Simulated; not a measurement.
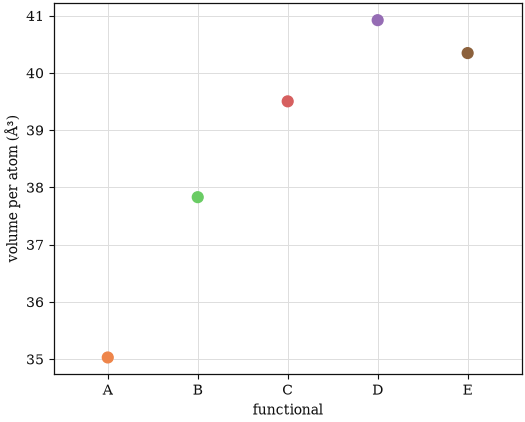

The figure shows the volume per atom by functional for KI. The labels are replaced by letters. In alphabetical order the cases are: HSE06; LDA; PBE; PBEsol; r2SCAN.

Method: relaxed lattice of one prototype by several density functionals, zero stress, symmetry kept, spin-unpolarised plane waves.

prototype CsCl; atoms in cell 2; periodic directions 3.

Question: Which letter stands for which functional?

Answer: A: LDA (35.0 Å³); B: PBEsol (37.8 Å³); C: r2SCAN (39.5 Å³); D: PBE (40.9 Å³); E: HSE06 (40.3 Å³).

Run times: 5 timed runs behind this (inputs of 2 atoms) took 17 s to 3.3 min of wall time each (median 20 s), on 2 threads (processor not recorded). The program was a development build.
